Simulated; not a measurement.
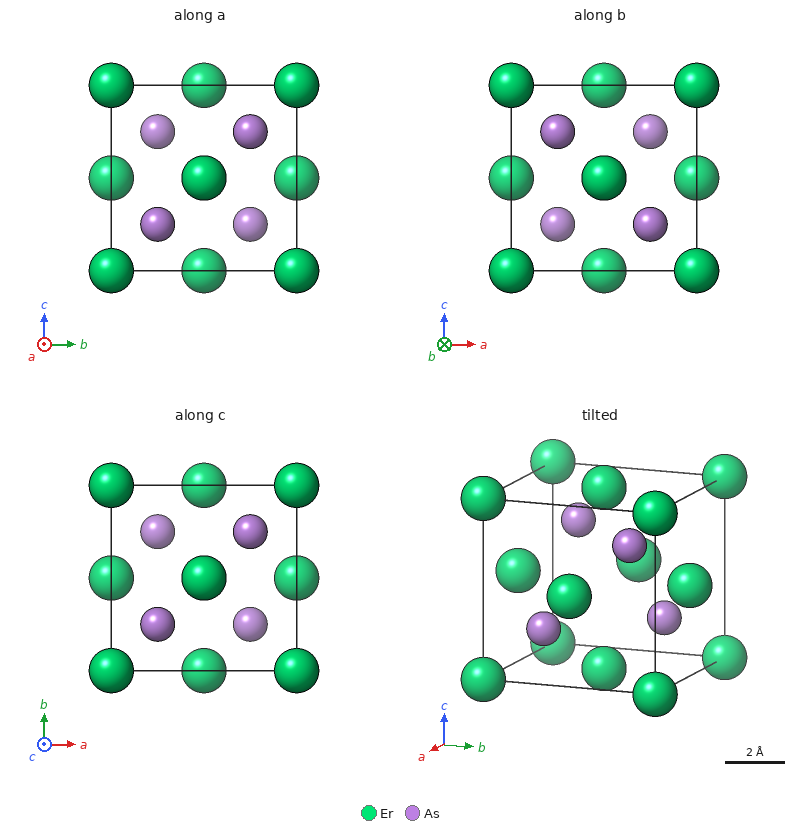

Shown here is a spheres-only view of the crystal, taken along the a axis, along the b axis, along the c axis and slightly off an axis. Lines trace the edges of the conventional unit cell.

Lattice parameters: a = 6.3745 Å, b = 6.3745 Å, c = 6.3745 Å, α = 90.000°, β = 90.000°, γ = 90.000°.

Express the structure as a CIF in P1 with every atom of the cell.

```cif
data_structure
_symmetry_space_group_name_H-M 'P 1'
_symmetry_Int_Tables_number 1
_cell_length_a 6.3745
_cell_length_b 6.3745
_cell_length_c 6.3745
_cell_angle_alpha 90.000
_cell_angle_beta 90.000
_cell_angle_gamma 90.000
_cell_volume 259.02
loop_
_atom_site_label
_atom_site_type_symbol
_atom_site_fract_x
_atom_site_fract_y
_atom_site_fract_z
_atom_site_occupancy
Er1 Er 0.0000 0.0000 0.0000 1
As1 As 0.2500 0.2500 0.7500 1
Er2 Er 0.0000 0.5000 0.5000 1
As2 As 0.2500 0.7500 0.2500 1
Er3 Er 0.5000 0.0000 0.5000 1
As3 As 0.7500 0.2500 0.2500 1
Er4 Er 0.5000 0.5000 0.0000 1
As4 As 0.7500 0.7500 0.7500 1
```

It goes back to a structure type filled with these elements by a generator (whether the compound takes this form wasn't checked). The cell was then strained or its atoms displaced on purpose. An electronic-structure calculation with the program was run on it.

Timing: the run behind this (2 atoms in its input) took 76 s of wall time on one thread (processor not recorded). Command: `dft run input.yaml --threads 1 --pin off --max-ram 3072MiB --backend cpu --events-out ev --progress --plain --runs-dir out`. The program was a development build.
